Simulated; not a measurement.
## NiGe: a changed input and its effect

System: NiGe (R-3m, 2 atoms in the cell).
Method of run 1: DFT r2SCAN, scalar-relativistic, plane waves, PAW, spin-polarised.

The structure was built on a prototype by a generator; it need not be a known phase. Text and figures count atoms from 1; the logs count them from 0 in places.

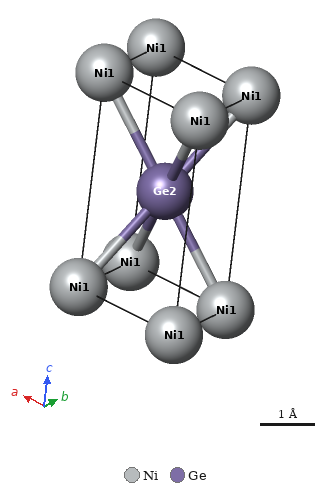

Fig. 1: The structure as given in the input (ball-and-stick view of the reduced cell, seen slightly off an axis; atoms are numbered from 1 in the order of the input). An atom can appear more than once, as a periodic image. Near neighbours in the periodic cell (some may lie outside the picture): Ni has 6 Ge at 2.48 Å; Ge has 6 Ni at 2.48 Å.

Input, run 1:
```yaml
crystal:
  lattice:
    - [1.4835573452, 1.4835573452, 3.4858559201]
    - [1.4835573452, 3.4858559201, 1.4835573452]
    - [3.4858559201, 1.4835573452, 1.4835573452]
  atoms:
    - { symbol: Ni, position: [0.0, 0.0, 0.0], spin: 2.5 }
    - { symbol: Ge, position: [0.5, 0.5, 0.5] }
basis:
  ecutwfc: 500
kpoints:
  mp_grid: { grid: [18, 18, 18] }
hamiltonian:
  xc: r2scan
scf:
  occupations: { method: gaussian, width: 0.1 }
  lower_state_search: "off"
output:
  forces: true
  stress: true
  eigenvalues: true
  populations: true
magnetization:
  spin_polarized: true
```

Command:
```bash
dft run input.yaml --threads 1 --pin off --max-ram 2560MiB --backend cpu --events-out ev --progress --plain --runs-dir out
```

Hardware: 1 thread of Intel Xeon @ 2.50GHz (Skylake/Cascade Lake), 192 GiB of memory available, shared host.

Output, shortened to warnings, some set-up lines, iterations and results (run 1):
```
WARN: the starting moments were not kept: the SCF closed with an absolute magnetisation of 5.9e-5 μB, where they sum to 2.5 μB in size (1 site). That is at most 0.1 of that sum. Measured as dr2_m measures the in/out step, that magnetisation stands 6.7e-9 eV from none, at or under the dr2_threshold of 1.0e-7 eV: it is no larger than a step whose dr2_m would equal this threshold. The system may …
Basis set: ecut = 500 eV, 661 PW (Γ), FFT grids on a1−a3, a2−a3, a3, exchange–correlation on 96×96×120 points (64 copies of the dense FFT grid, shifted against one another)
Symmetry: 12 space group operations
k-points: 580 of 5832
Initial density: superposition of atomic densities (chi_scale 0.1, normalization cell)
[...]
SCF iter   1: F=-10144.857916 eV  HF=-10147.606983 eV  |F-HF|=2.75e0  |Δ(HF+E_count)|=         —  Δρ=2.23e-1 (↑8.76e-2 ↓2.23e-1)  dr2=4.58e0  dr2_τ=6.31e-2  dr2_m=5.57e0  …
SCF iter   2: F=-10147.902535 eV  HF=-10147.678177 eV  |F-HF|=2.24e-1  |Δ(HF+E_count)|=   7.12e-2  Δρ=1.05e-1 (↑9.70e-2 ↓1.05e-1)  dr2=3.36e-1  dr2_τ=9.65e-3  dr2_m=2.35e0  …
SCF iter   3: F=-10147.877968 eV  HF=-10147.885704 eV  |F-HF|=7.74e-3  |Δ(HF+E_count)|=   2.08e-1  Δρ=9.37e-2 (↑6.94e-2 ↓9.37e-2)  dr2=4.05e-1  dr2_τ=7.09e-3  dr2_m=1.54e0  …
SCF iter   4: F=-10147.713630 eV  HF=-10147.977892 eV  |F-HF|=2.64e-1  |Δ(HF+E_count)|=   9.22e-2  Δρ=7.81e-2 (↑7.81e-2 ↓2.38e-2)  dr2=5.82e-1  dr2_τ=4.14e-3  dr2_m=5.92e-1  …
SCF iter   5: F=-10148.115484 eV  HF=-10148.025235 eV  |F-HF|=9.02e-2  |Δ(HF+E_count)|=   4.73e-2  Δρ=5.16e-2 (↑5.16e-2 ↓4.27e-2)  dr2=1.43e-2  dr2_τ=3.17e-3  dr2_m=5.26e-1  …
[... 19 lines ...]
SCF iter  25: F=-10148.195627 eV  HF=-10148.195627 eV  |F-HF|=3.37e-8  |Δ(HF+E_count)|=   1.25e-6  Δρ=6.36e-6 (↑5.88e-6 ↓6.36e-6)  dr2=9.77e-9  dr2_τ=1.60e-10  dr2_m=2.63e-10 …
SCF iter  26: F=-10148.195627 eV  HF=-10148.195627 eV  |F-HF|=1.05e-7  |Δ(HF+E_count)|=   1.39e-7  Δρ=8.50e-6 (↑3.39e-6 ↓8.50e-6)  dr2=4.83e-9  dr2_τ=2.83e-11  dr2_m=6.86e-9  …
SCF iter  27: F=-10148.195627 eV  HF=-10148.195627 eV  |F-HF|=1.50e-8  |Δ(HF+E_count)|=   1.58e-7  Δρ=4.18e-6 (↑4.18e-6 ↓2.33e-6)  dr2=1.55e-9  dr2_τ=1.57e-11  dr2_m=2.18e-9  …
SCF iter  28: F=-10148.195627 eV  HF=-10148.195627 eV  |F-HF|=2.35e-9  |Δ(HF+E_count)|=   3.16e-8  Δρ=1.48e-6 (↑1.48e-6 ↓9.91e-7)  dr2=6.54e-10  dr2_τ=4.62e-12  …
SCF 1 converged in 28 iterations: F = -10148.195627 eV  dr2 = 6.54e-10
this state was not tested for a lower state beside it, because the mixer in use, unlike msr1, does not test its closes by its own steps (another_mixer; see scf.mixing.algorithm and scf.lower_state_search)
SCF converged after 28 iterations
Magnetization: -0.0001 μB (16.0000 up, 16.0000 down)
Absolute magnetization: 0.0001 μB (∫|ρ↑−ρ↓|, with the PAW one-centre terms)
Spin contamination: 0.0000 ħ² per cell (⟨S²⟩ above its minimum at these occupations)
Per-site moments (μB) at R_I (Å): [(-5.035302254607891e-5, 1.0223734787680256), (-3.0469272985790924e-6, 1.0223734787680256)]
Free energy (F): -10148.195627 eV
Harris-Foulkes:  -10148.195627 eV  (|F-HF|=2.35e-9)
Internal energy: -10148.188131 eV  (E = F + TS)
E sigma→0 (E₀):  -10148.191879 eV
Entropy (-TS):   -0.007497 eV (-3.748 meV/atom)
Fermi energy:    16.158053 eV
--- Per-component energies (eV) ---
  E_band       = -398.126591
  E_kinetic    = 397.207803
  E_local      = -5663.352607  (includes V_loc(G=0)·N_el)
  E_nonlocal   = 1066.181008
  E_hartree    = 2435.697926
  E_xc         = -148.454839
  E_vxc        = -185.871406  (∫ρ·V_xc dr)
  E_paw        = -3683.801057  (= ΣΔE_a)
  E_vpaw       = -896.267492  (= ΣTr[D̂ρ^β])
  E_aug_tail   = 0.000258  (compensation charges beyond the density's cutoff)
  E_vtau       = 12.581460  (kinetic-family band-sum trace: ∫τ·v_τ [+ j·A + Jᵃ·Aᵃ] dr)
  E_ewald      = -4550.280788
  E_core_change = -1.385834  (= ΣΔE_core)
  E_smearing   = -0.007497  (= −TS)
  E_closure    = 0.000000  (closes the sum)
  Σ components = -10148.195627   (vs F -10148.195627, Δ=0.00e0)
--- Forces (eV/Å), atoms counted from 1 ---
  atom   1  Ni    -0.00000000    -0.00000000    -0.00000000
  atom   2  Ge     0.00000000    -0.00000000    -0.00000000
  max |Σ_I F_I| component: 1.34e-29 eV/Å
--- Stress (GPa, compression-positive) ---
        0.001048      -0.001086      -0.001086
       -0.001086       0.001048      -0.001086
       -0.001086      -0.001086       0.001048
  P = ⅓ Tr σ = 0.0010 GPa (0.010 kbar)
--- Löwdin populations: 2 sites ---
  site symbol       q [e]    m [muB]
     0     Ni     17.4969    -0.0000
     1     Ge     14.3283    -0.0000
  spilling = 0.005465 (of n_electrons = 32.000000)
```

For run 2 the input was changed thus:
```diff
-    - { symbol: Ni, position: [0.0, 0.0, 0.0], spin: 2.5 }
+    - { symbol: Ni, position: [0.0, 0.0, 0.0] }
-  populations: true
-magnetization:
-  spin_polarized: true
+  write_density: true
+  write_potential: true
+  elf: true
+  volumetric_format: npy
```

Predict how the results change.

The energy is the same within 0.01 meV per atom. The SCF takes 9 iterations against 28. On the same kind of shared host run 2 took about 0.28 times as long. The two runs start from different initial densities, which also moves the count.

Output, shortened to warnings, some set-up lines, iterations and results (run 2):
```
Basis set: ecut = 500 eV, 661 PW (Γ), FFT grids on a1−a2, a2, −a2+a3, exchange–correlation on 96×120×96 points (64 copies of the dense FFT grid, shifted against one another)
Symmetry: 12 space group operations
k-points: 580 of 5832
Initial density: superposition of atomic densities (neutral atoms: chi_scale 0, normalization atom), corrected by the library's trained network
[...]
SCF iter   1: F=-10148.083534 eV  HF=-10148.130354 eV  |F-HF|=4.68e-2  |Δ(HF+E_count)|=         —  Δρ=2.94e-2  dr2=1.59e-1  dr2_τ=4.66e-2  ethr=1.77e-3  ⟨swp⟩=4.6  Hψ=47161  …
SCF iter   2: F=-10148.120690 eV  HF=-10148.207119 eV  |F-HF|=8.64e-2  |Δ(HF+E_count)|=   7.68e-2  Δρ=2.14e-2  dr2=6.76e-2  dr2_τ=9.86e-4  ethr=4.97e-4  ⟨swp⟩=2.3  Hψ=24462  …
SCF iter   3: F=-10148.185238 eV  HF=-10148.197027 eV  |F-HF|=1.18e-2  |Δ(HF+E_count)|=   1.01e-2  Δρ=9.54e-3  dr2=1.71e-2  dr2_τ=7.04e-5  ethr=2.11e-4  ⟨swp⟩=2.0  Hψ=19195  …
SCF iter   4: F=-10148.195438 eV  HF=-10148.195216 eV  |F-HF|=2.23e-4  |Δ(HF+E_count)|=   1.81e-3  Δρ=1.89e-3  dr2=4.85e-4  dr2_τ=2.56e-5  ethr=5.35e-5  ⟨swp⟩=1.0  Hψ=16311  …
SCF iter   5: F=-10148.195346 eV  HF=-10148.195460 eV  |F-HF|=1.14e-4  |Δ(HF+E_count)|=   2.45e-4  Δρ=1.74e-3  dr2=5.08e-4  dr2_τ=3.34e-6  ethr=1.51e-6  ⟨swp⟩=2.3  Hψ=23505  …
SCF iter   6: F=-10148.195560 eV  HF=-10148.195612 eV  |F-HF|=5.20e-5  |Δ(HF+E_count)|=   1.52e-4  Δρ=8.94e-4  dr2=1.38e-4  dr2_τ=6.05e-7  ethr=1.51e-6  ⟨swp⟩=2.0  Hψ=17797  …
SCF iter   7: F=-10148.195620 eV  HF=-10148.195629 eV  |F-HF|=8.58e-6  |Δ(HF+E_count)|=   1.65e-5  Δρ=3.38e-4  dr2=2.08e-5  dr2_τ=3.02e-7  ethr=4.30e-7  ⟨swp⟩=2.1  Hψ=16301  …
SCF iter   8: F=-10148.195627 eV  HF=-10148.195627 eV  |F-HF|=8.13e-8  |Δ(HF+E_count)|=   1.68e-6  Δρ=4.81e-5  dr2=5.78e-7  dr2_τ=3.84e-9  ethr=6.51e-8  ⟨swp⟩=2.5  Hψ=15279  …
SCF iter   9: F=-10148.195627 eV  HF=-10148.195627 eV  |F-HF|=1.80e-8  |Δ(HF+E_count)|=   3.21e-7  Δρ=1.64e-5  dr2=5.04e-8  dr2_τ=4.71e-10  ethr=3.13e-10  ⟨swp⟩=9.2  Hψ=88180 …
SCF 1 converged in 9 iterations: F = -10148.195627 eV  dr2 = 5.04e-8
  Residual-converged pass: ⟨swp⟩=1.0  Hψ=13924  notcnv=0  max |occ|·‖R‖ = 7.0e-9 eV (tolerance 1.0e-8 eV)  dr2=5.04e-8  dr2_τ=4.71e-10  dr2_onsite=9.62e-9  max |Δocc| = 2.6e-10
SCF converged after 9 iterations
Free energy (F): -10148.195627 eV
Harris-Foulkes:  -10148.195627 eV  (|F-HF|=1.80e-8)
Internal energy: -10148.188131 eV  (E = F + TS)
E sigma→0 (E₀):  -10148.191879 eV
Entropy (-TS):   -0.007497 eV (-3.748 meV/atom)
Fermi energy:    16.157960 eV
--- Per-component energies (eV) ---
  E_band       = -398.130657
  E_kinetic    = 397.207381
  E_local      = -5663.364605  (includes V_loc(G=0)·N_el)
  E_nonlocal   = 1066.185192
  E_hartree    = 2435.707771
  E_xc         = -148.454379
  E_vxc        = -185.870752  (∫ρ·V_xc dr)
  E_paw        = -3683.803127  (= ΣΔE_a)
  E_vpaw       = -896.267959  (= ΣTr[D̂ρ^β])
  E_aug_tail   = 0.000258  (compensation charges beyond the density's cutoff)
  E_vtau       = 12.581423  (kinetic-family band-sum trace: ∫τ·v_τ [+ j·A + Jᵃ·Aᵃ] dr)
  E_ewald      = -4550.280788
  E_core_change = -1.385834  (= ΣΔE_core)
  E_smearing   = -0.007497  (= −TS)
  E_closure    = -0.000000  (closes the sum)
  Σ components = -10148.195627   (vs F -10148.195627, Δ=0.00e0)
--- Forces (eV/Å), atoms counted from 1 ---
  atom   1  Ni     0.00000000     0.00000000    -0.00000000
  atom   2  Ge     0.00000000    -0.00000000     0.00000000
  max |Σ_I F_I| component: 2.67e-29 eV/Å
--- Stress (GPa, compression-positive) ---
        0.002636      -0.001064      -0.001064
       -0.001064       0.002636      -0.001064
       -0.001064      -0.001064       0.002636
  P = ⅓ Tr σ = 0.0026 GPa (0.026 kbar)
```

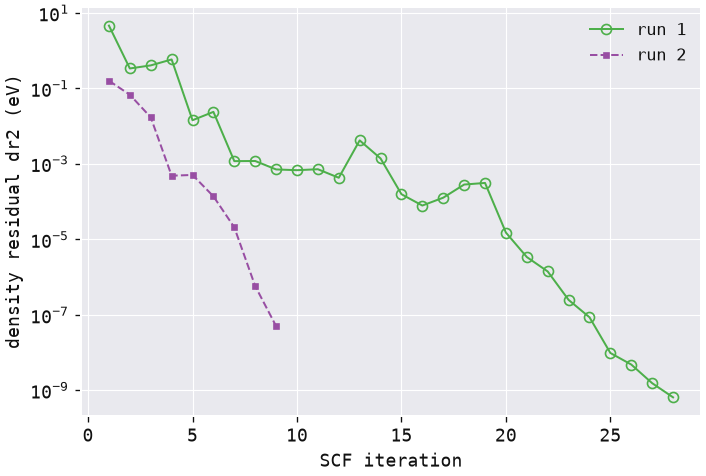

Fig. 2: Convergence of the two runs: density residual dr2 against the SCF iteration. Run 1 takes 28 iterations in all, and run 2 takes 9.

The two runs side by side:

| quantity | run 1 | run 2 |
| --- | --- | --- |
| outcome | converged | converged |
| free energy per atom (eV) | −5074.0978 | −5074.0978 |
| energy per atom, smearing taken to zero (eV) | −5074.0959 | −5074.0959 |
| gap on the mesh (eV) | 0.00 | 0.00 |
| net moment of the cell (μB) | 0.00 | – |
| absolute moment of the cell (μB) | 0.00 | – |
| pressure (GPa) | 0.00 | 0.00 |
| largest force (eV/Å) | 0.000 | 0.000 |
| SCF iterations | 28 | 9 |
| irreducible k-points | 580 | 580 |
| plane waves at Γ | 661 | 661 |
| wall time (shared host) | 4.6 min | 77 s |

For run 1: The electronic state found may not be the lowest one. Warnings: starting moments were lost or changed; no lower state was ruled out. For run 2: The run has no spin polarisation, so a magnetic state may lie lower.
